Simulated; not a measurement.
## Run report: Al$_{32}$H, nudged elastic band (part 2 of 2)

Al$_{32}$H (defect cell, 33 atoms in the cell); DFT PBE, scalar-relativistic, plane waves, PAW, PAW set soft_1, no spin polarisation; cutoff 420 eV, 3×3×3 k-mesh, Gaussian smearing of 0.05 eV. One setting was made poor on purpose. It belongs to a series of runs on one base structure; here: band between the two ends.

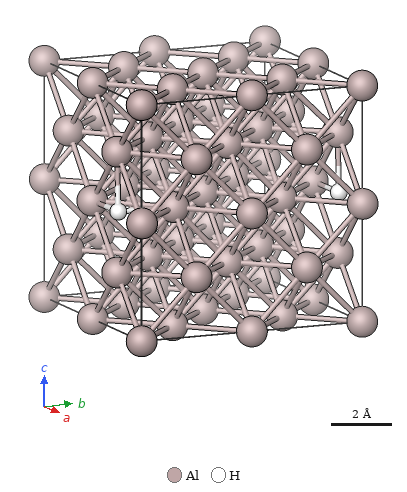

**Figure 1.** The structure as given in the input (ball-and-stick view of the cell of the calculation, seen slightly off an axis). An atom can appear more than once, as a periodic image.

### Output, continued
```
  k-point 13: bands = ["-2.6133", "-2.0260", "-1.7237", "-1.7135", "-1.1832", "-0.9815", "-0.9711", "-0.3168", "0.7733", "1.2174", "1.2281", "1.5710", "1.9323", "1.9330", "1.9529", "1.9729", "1.9832", "2.4822", "2.6783", "2.6918", "3.1696", "3.3816", "3.3917", "3.7693", "4.0666", "4.0672", "4.0886", "4.1099", "4.1188", "4.5301", "4.6840", "4.6969", "4.9243", "4.9364", "4.9473", "5.4119", "5.5507", "5.5594", "6.5680", "6.8959", "6.9184", "6.9212", "6.9419", "6.9605", "7.4053", "7.6044", "7.6244", "7.6321", "7.6510", "7.6656", "8.3120", "8.6581", "8.8908", "8.9054", "9.2460", "9.3649", "9.3778", "9.5288", "9.6780", "9.6923", "9.7880", "9.9257", "9.9488", "9.9581", "9.9771", "9.9914", "10.3341", "10.4010", "10.4487", "10.5819", "10.6430", "10.6919", "12.0820", "12.4240", "12.4762", "12.5061", "12.6498", "12.6555", "12.7048", "12.7104", "12.7304", "12.7429"]
this run last wrote the band of iteration 15 to [file]
--- NEB band (3 images, 15 band iterations, 103 SCF iterations) ---
  forward barrier  = 0.078305 eV
  backward barrier = 0.078293 eV
  lagrangian_above_aufbau_ev (what the smearing adds, to first order; not taken off the barriers): saddle image -0.001557 eV, end points -0.002996 and -0.002996 eV
  climbing image's point = of an order that was not read
  energies are F+E_penalty+E_count in eV, relative to image 0
  image     s (Å)  Δ vs image 0  max|band force component| (eV/Å)
      0    0.0000      0.000000                                 —
  *   1    0.8705      0.078305                          8.670e-3
      2    3.0507      0.000012                                 —
  climbing-image geometry (image 1):
  cell:  # Å, volume = 531.4410 Å³
    - [8.1, 0.0, 0.0]
    - [0.0, 8.1, 0.0]
    - [0.0, 0.0, 8.1]
  atoms:
    - { symbol: Al, position: [0.4955813364214419, 0.0021173006214440728, -0.004727891050185602] }
    - { symbol: Al, position: [0.7472321615140671, 0.2526328678903469, -0.0005698485936204342] }
    - { symbol: Al, position: [0.742547930626418, -0.004034126064527741, 0.23313980309086818] }
    - { symbol: Al, position: [-0.000989258533475617, 0.0011088625365036032, -0.0008083672393450572] }
    - { symbol: Al, position: [0.2485908745477206, 0.2523834094309101, -0.002092975178411907] }
    - { symbol: Al, position: [0.4972065912718884, 0.5013082834717929, -0.001108139807932625] }
    - { symbol: Al, position: [0.7482639810637896, 0.7495692345741197, -0.0048563720223475685] }
    - { symbol: Al, position: [0.2467996883161675, 0.0011402170961226524, 0.2476936478633619] }
    - { symbol: Al, position: [0.4970848737170267, 0.2510905857579384, 0.24911271531521167] }
    - { symbol: Al, position: [0.7472304470289366, 0.500803576986155, 0.24754922542221022] }
    - { symbol: Al, position: [0.49701332453237296, 0.002509409681402214, 0.49770177004900434] }
    - { symbol: Al, position: [0.7425193148115418, 0.26714300162010834, 0.5042269961907004] }
    - { symbol: Al, position: [0.7485071686583592, 0.0024294792942284493, 0.7497528722140052] }
    - { symbol: Al, position: [-0.0014740794407032062, 0.5023120853504732, -0.0021124048994404553] }
    - { symbol: Al, position: [0.24750146114226299, 0.7510346403822193, -0.0011336714170934194] }
    - { symbol: Al, position: [0.0012895778491909663, 0.2550708732257176, 0.24513179633495732] }
    - { symbol: Al, position: [0.24859245710615216, 0.5022926346978867, 0.24781840335390617] }
    - { symbol: Al, position: [0.4978292785538818, 0.7517463631601089, 0.24685565817646868] }
    - { symbol: Al, position: [0.012446055997608242, -0.003964235074036378, 0.5041353109683205] }
    - { symbol: Al, position: [0.24678758479481214, 0.252498693013225, 0.49906423528412214] }
    - { symbol: Al, position: [0.4955574270836476, 0.5049479241021583, 0.4980896537338524] }
    - { symbol: Al, position: [0.7485041695148024, 0.750448003481524, 0.4977842314934163] }
    - { symbol: Al, position: [0.251165219025276, 0.0022407241500811853, 0.7503279651196524] }
    - { symbol: Al, position: [0.49783763679954196, 0.2533410580335219, 0.748455430079049] }
    - { symbol: Al, position: [0.7482619166591613, 0.5050644673625563, 0.7506672239693686] }
    - { symbol: Al, position: [-0.00264788326471918, 0.750852724113444, 0.24889147217285937] }
    - { symbol: Al, position: [-0.0009834243672582784, 0.5010289408334819, 0.4990976898113778] }
    - { symbol: Al, position: [0.2511721457896973, 0.7498894028547335, 0.4979648753369414] }
    - { symbol: Al, position: [-0.002653467682960727, 0.25130912821721635, 0.7493555102995966] }
    - { symbol: Al, position: [0.24750207276894226, 0.5013370966807879, 0.7491671904620342] }
    - { symbol: Al, position: [0.49769591232107124, 0.7517613400203607, 0.7484536173364846] }
    - { symbol: Al, position: [-0.00043463159440320075, 0.7516662517118659, 0.7485463045004858] }
    - { symbol: H, position: [0.8099686469677428, 0.06432275078613134, 0.4359413366301242] }
```

### The last band as extended XYZ (Å, eV, eV/Å)
```
33
Lattice="8.1000 0.0000 0.0000 0.0000 8.1000 0.0000 0.0000 0.0000 8.1000" Properties=species:S:1:pos:R:3:forces:R:3 image=0 energy=-17215.97573
Al    4.0397   -0.0001    0.0001   -0.0026   0.0003   0.0000
Al    6.0750    2.0350    0.0001   -0.0001   0.0024   0.0000
Al    6.0753   -0.0013    1.9784   -0.0005   0.0020   0.0024
Al    0.0104   -0.0001    0.0001    0.0027   0.0003   0.0000
Al    2.0249    2.0323    0.0001    0.0000   0.0022   0.0000
Al    4.0430    4.0503    0.0001   -0.0024   0.0000   0.0000
Al    6.0750    6.0645    0.0001   -0.0001  -0.0028   0.0000
Al    2.0249   -0.0001    2.0146    0.0000   0.0003  -0.0027
Al    4.0527    2.0226    2.0278    0.0020  -0.0023   0.0019
Al    6.0750    4.0505    2.0145   -0.0001   0.0001  -0.0027
Al    4.0022   -0.0014    4.0497   -0.0007   0.0020   0.0005
Al    6.0754    2.0752    4.0497   -0.0005   0.0074   0.0005
Al    6.0753   -0.0014    6.1228   -0.0005   0.0020   0.0006
Al    0.0069    4.0503    0.0001    0.0025   0.0000   0.0000
Al    2.0250    6.0683    0.0000    0.0000  -0.0027   0.0000
Al   -0.0029    2.0225    2.0279   -0.0018  -0.0022   0.0018
Al    2.0249    4.0503    2.0181    0.0000   0.0000  -0.0025
Al    4.0527    6.0782    2.0280    0.0018   0.0014   0.0017
Al    0.0466   -0.0013    4.0497   -0.0024   0.0020   0.0004
Al    2.0249    2.0350    4.0500    0.0000   0.0024   0.0001
Al    4.0396    4.0504    4.0500   -0.0027   0.0001   0.0001
Al    6.0753    6.0296    4.0497   -0.0004   0.0060   0.0004
Al    2.0249   -0.0001    6.0853    0.0000   0.0003   0.0026
Al    4.0525    2.0227    6.0725    0.0021  -0.0024  -0.0021
Al    6.0750    4.0504    6.0854   -0.0001   0.0001   0.0027
Al   -0.0029    6.0782    2.0279   -0.0017   0.0014   0.0017
Al    0.0105    4.0505    4.0500    0.0027   0.0001   0.0001
Al    2.0249    6.0645    4.0500    0.0000  -0.0028   0.0001
Al   -0.0028    2.0226    6.0723   -0.0019  -0.0023  -0.0020
Al    2.0249    4.0503    6.0820    0.0000   0.0000   0.0024
Al    4.0528    6.0782    6.0722    0.0018   0.0014  -0.0019
Al   -0.0030    6.0782    6.0723   -0.0017   0.0014  -0.0018
H     6.0645    0.0437    4.0602    0.0042  -0.0183  -0.0041
33
Lattice="8.1000 0.0000 0.0000 0.0000 8.1000 0.0000 0.0000 0.0000 8.1000" Properties=species:S:1:pos:R:3:forces:R:3 image=1 energy=-17215.89742
Al    4.0142    0.0171   -0.0383    0.0006   0.0021  -0.0013
Al    6.0526    2.0463   -0.0046    0.0020   0.0012   0.0016
Al    6.0146   -0.0327    1.8884   -0.0056   0.0020   0.0033
Al   -0.0080    0.0090   -0.0065   -0.0004   0.0027   0.0038
Al    2.0136    2.0443   -0.0170   -0.0027   0.0062  -0.0009
Al    4.0274    4.0606   -0.0090    0.0011   0.0023  -0.0022
Al    6.0609    6.0715   -0.0393    0.0013  -0.0024  -0.0012
Al    1.9991    0.0092    2.0063    0.0007   0.0003  -0.0043
Al    4.0264    2.0338    2.0178    0.0012   0.0009  -0.0007
Al    6.0526    4.0565    2.0051    0.0021  -0.0019  -0.0008
Al    4.0258    0.0203    4.0314    0.0032  -0.0005   0.0005
Al    6.0144    2.1639    4.0842   -0.0048  -0.0047  -0.0018
Al    6.0629    0.0197    6.0730   -0.0004  -0.0006  -0.0073
Al   -0.0119    4.0687   -0.0171    0.0069  -0.0009   0.0011
Al    2.0048    6.0834   -0.0092    0.0012   0.0005  -0.0017
Al    0.0104    2.0661    1.9856   -0.0082  -0.0044   0.0047
Al    2.0136    4.0686    2.0073   -0.0028   0.0010  -0.0062
Al    4.0324    6.0891    1.9995    0.0003  -0.0017   0.0022
Al    0.1008   -0.0321    4.0835    0.0087   0.0011  -0.0001
Al    1.9990    2.0452    4.0424    0.0007   0.0044  -0.0002
Al    4.0140    4.0901    4.0345    0.0009   0.0013  -0.0021
Al    6.0629    6.0786    4.0321   -0.0006   0.0070   0.0008
Al    2.0344    0.0181    6.0777   -0.0007   0.0004   0.0066
Al    4.0325    2.0521    6.0625    0.0000  -0.0020   0.0019
Al    6.0609    4.0910    6.0804    0.0013   0.0014   0.0020
Al   -0.0214    6.0819    2.0160    0.0004  -0.0008   0.0022
Al   -0.0080    4.0583    4.0427   -0.0006  -0.0040  -0.0027
Al    2.0345    6.0741    4.0335   -0.0007  -0.0069  -0.0003
Al   -0.0215    2.0356    6.0698    0.0002  -0.0023   0.0003
Al    2.0048    4.0608    6.0683    0.0012   0.0017  -0.0006
Al    4.0313    6.0893    6.0625    0.0015  -0.0035   0.0034
Al   -0.0035    6.0885    6.0632   -0.0036  -0.0003   0.0001
H     6.5607    0.5210    3.5311   -0.0045   0.0003   0.0001
33
Lattice="8.1000 0.0000 0.0000 0.0000 8.1000 0.0000 0.0000 0.0000 8.1000" Properties=species:S:1:pos:R:3:forces:R:3 image=2 energy=-17215.97572
Al    4.0531    0.0029    0.0030    0.0015   0.0016   0.0016
Al    6.0740    2.0244   -0.0459    0.0014   0.0009   0.0043
Al    6.0740   -0.0462    2.0242    0.0014   0.0037   0.0012
Al   -0.0026    0.0031    0.0031   -0.0020   0.0016   0.0016
Al    2.0254    2.0250   -0.0105    0.0001   0.0001  -0.0028
Al    4.0532    4.0473    0.0031    0.0015  -0.0019   0.0015
Al    6.0750    6.0752   -0.0105    0.0002   0.0000  -0.0027
Al    2.0254   -0.0105    2.0250    0.0001  -0.0027   0.0002
Al    4.0043    2.0244    2.0242    0.0049   0.0009   0.0011
Al    6.0739    4.0985    2.0241    0.0015   0.0024   0.0013
Al    4.0532    0.0031    4.0474    0.0015   0.0016  -0.0020
Al    6.0739    2.0243    4.0989    0.0015   0.0010   0.0036
Al    6.0750   -0.0105    6.0753    0.0002  -0.0027   0.0000
Al   -0.0026    4.0473    0.0030   -0.0021  -0.0020   0.0016
Al    2.0252    6.0751   -0.0068    0.0000   0.0000  -0.0026
Al    0.0493    2.0243    2.0241    0.0048   0.0010   0.0013
Al    2.0252    4.0603    2.0249    0.0001   0.0026   0.0002
Al    4.0395    6.0753    2.0250   -0.0027   0.0000   0.0002
Al   -0.0025    0.0029    4.0474   -0.0022   0.0017  -0.0021
Al    2.0252    2.0249    4.0602    0.0001   0.0002   0.0026
Al    4.0530    4.0473    4.0474    0.0015  -0.0020  -0.0020
Al    6.0749    6.0751    4.0602    0.0002   0.0001   0.0025
Al    2.0252   -0.0068    6.0752    0.0000  -0.0025   0.0000
Al    4.0395    2.0250    6.0753   -0.0028   0.0001   0.0000
Al    6.0749    4.0602    6.0752    0.0002   0.0026   0.0001
Al    0.0101    6.0751    2.0249    0.0025   0.0001   0.0002
Al   -0.0023    4.0476    4.0477   -0.0024  -0.0023  -0.0024
Al    2.0253    6.0752    4.0571    0.0000   0.0000   0.0023
Al    0.0101    2.0249    6.0752    0.0025   0.0002   0.0001
Al    2.0252    4.0571    6.0752    0.0000   0.0023   0.0000
Al    4.0433    6.0751    6.0751   -0.0026   0.0000   0.0000
Al    0.0072    6.0752    6.0752    0.0022   0.0000   0.0000
H     6.1075    2.0457    2.0517   -0.0134  -0.0084  -0.0109
```

The run was set up as follows.

### Input file
```yaml
crystal:
  lattice:
    - [8.1, 0.0, 0.0]
    - [0.0, 8.1, 0.0]
    - [0.0, 0.0, 8.1]
  atoms:
    - { symbol: Al, position: [0.49873284, -1.274e-05, 1.059e-05] }
    - { symbol: Al, position: [0.7500052, 0.25123519, 6.56e-06] }
    - { symbol: Al, position: [0.75003949, -0.00016476, 0.24424174] }
    - { symbol: Al, position: [0.00128203, -7.62e-06, 1.295e-05] }
    - { symbol: Al, position: [0.249989, 0.25089612, 1.071e-05] }
    - { symbol: Al, position: [0.4991368, 0.50003854, 8.78e-06] }
    - { symbol: Al, position: [0.75000009, 0.74870314, 1.647e-05] }
    - { symbol: Al, position: [0.24998672, -7.68e-06, 0.24871798] }
    - { symbol: Al, position: [0.50032879, 0.24969974, 0.25034192] }
    - { symbol: Al, position: [0.750002, 0.50005614, 0.24870277] }
    - { symbol: Al, position: [0.49410095, -0.00017138, 0.49996001] }
    - { symbol: Al, position: [0.750044, 0.25620175, 0.49995716] }
    - { symbol: Al, position: [0.75004105, -0.00017129, 0.75589701] }
    - { symbol: Al, position: [0.0008466, 0.50003359, 7.65e-06] }
    - { symbol: Al, position: [0.24999396, 0.74917475, 5.88e-06] }
    - { symbol: Al, position: [-0.00035568, 0.24969406, 0.25035538] }
    - { symbol: Al, position: [0.24999213, 0.50003364, 0.2491531] }
    - { symbol: Al, position: [0.50033929, 0.75040066, 0.25036465] }
    - { symbol: Al, position: [0.00575654, -0.00016468, 0.49996157] }
    - { symbol: Al, position: [0.24999325, 0.25123523, 0.49999493] }
    - { symbol: Al, position: [0.49871832, 0.5000461, 0.49999691] }
    - { symbol: Al, position: [0.75003733, 0.74439837, 0.49996367] }
    - { symbol: Al, position: [0.24998908, -1.268e-05, 0.75126753] }
    - { symbol: Al, position: [0.5003135, 0.2497103, 0.74968645] }
    - { symbol: Al, position: [0.75000317, 0.50004624, 0.75128202] }
    - { symbol: Al, position: [-0.00035796, 0.75039812, 0.25035749] }
    - { symbol: Al, position: [0.0012973, 0.50005627, 0.49999808] }
    - { symbol: Al, position: [0.24998307, 0.74870309, 0.49999992] }
    - { symbol: Al, position: [-0.00034261, 0.24969952, 0.74967077] }
    - { symbol: Al, position: [0.24999099, 0.50003847, 0.75086308] }
    - { symbol: Al, position: [0.50034455, 0.75039859, 0.74965523] }
    - { symbol: Al, position: [-0.00036495, 0.75040066, 0.74966066] }
    - { symbol: H, position: [0.74870884, 0.00539464, 0.50125718] }
basis:
  ecutwfc: 420.0
kpoints:
  mp_grid: { grid: [3, 3, 3] }
hamiltonian:
  xc: pbe
  pseudopotentials: { kind: paw, paw: { folder: soft_1 } }
scf:
  occupations: { method: gaussian, width: 0.05 }
  lower_state_search: "off"
  max_iter: 98
neb:
  images: 1
  f_tol: 0.05
  max_iterations: 50
  order_check: false
  final_atoms:
    - { symbol: Al, position: [0.50037937, 0.00036376, 0.00037183] }
    - { symbol: Al, position: [0.74988091, 0.24992399, -0.00566954] }
    - { symbol: Al, position: [0.74987968, -0.00569894, 0.24990108] }
    - { symbol: Al, position: [-0.00031888, 0.00037679, 0.00038228] }
    - { symbol: Al, position: [0.25004721, 0.24999801, -0.00129895] }
    - { symbol: Al, position: [0.50038972, 0.49967256, 0.00038376] }
    - { symbol: Al, position: [0.74999704, 0.75003, -0.00129344] }
    - { symbol: Al, position: [0.25004517, -0.0012961, 0.24999662] }
    - { symbol: Al, position: [0.49435628, 0.24992472, 0.24990303] }
    - { symbol: Al, position: [0.74986982, 0.50598186, 0.24989299] }
    - { symbol: Al, position: [0.5003893, 0.00037783, 0.4996764] }
    - { symbol: Al, position: [0.7498682, 0.24991591, 0.50603452] }
    - { symbol: Al, position: [0.74999599, -0.00129313, 0.75003704] }
    - { symbol: Al, position: [-0.00031773, 0.49967104, 0.00036451] }
    - { symbol: Al, position: [0.25002187, 0.75001382, -0.00083535] }
    - { symbol: Al, position: [0.00608846, 0.24991488, 0.24989034] }
    - { symbol: Al, position: [0.25003019, 0.50126589, 0.24999043] }
    - { symbol: Al, position: [0.49870414, 0.75003123, 0.24999834] }
    - { symbol: Al, position: [-0.00031368, 0.00035225, 0.49968108] }
    - { symbol: Al, position: [0.2500279, 0.24999182, 0.50126006] }
    - { symbol: Al, position: [0.5003754, 0.49966779, 0.49967378] }
    - { symbol: Al, position: [0.74998729, 0.75001769, 0.50125521] }
    - { symbol: Al, position: [0.25002287, -0.00083943, 0.75001872] }
    - { symbol: Al, position: [0.49870161, 0.24999868, 0.75004031] }
    - { symbol: Al, position: [0.74998841, 0.50126319, 0.75002473] }
    - { symbol: Al, position: [0.00124942, 0.75001625, 0.2499886] }
    - { symbol: Al, position: [-0.00028637, 0.49970678, 0.49971006] }
    - { symbol: Al, position: [0.25003131, 0.75001983, 0.50087806] }
    - { symbol: Al, position: [0.00125158, 0.2499911, 0.750021] }
    - { symbol: Al, position: [0.25003023, 0.50087247, 0.75002473] }
    - { symbol: Al, position: [0.49916834, 0.75001318, 0.75001708] }
    - { symbol: Al, position: [0.00088383, 0.75002054, 0.75002651] }
    - { symbol: H, position: [0.75401246, 0.25255959, 0.25329791] }
```

Run as:
```bash
dft run input.yaml --threads 4 --pin off --max-ram 10240MiB --backend cpu --events-out ev --progress --plain --runs-dir out
```

### Summary

| quantity | value |
| --- | --- |
| outcome | converged |
| highest image above the start | 0.078 eV |
| highest image above the end | 0.078 eV |
| electrons treated | 97 |
| hardware | 4 threads of Arm Neoverse N1, 24 GiB of memory available, shared host |
| wall time | 6.9 min (CPU time 27 min) |
| peak memory | 1.8 GiB |

### Notes

A deliberately poor setting: few images. Whether the highest image is a saddle point, and of what order, was not checked.
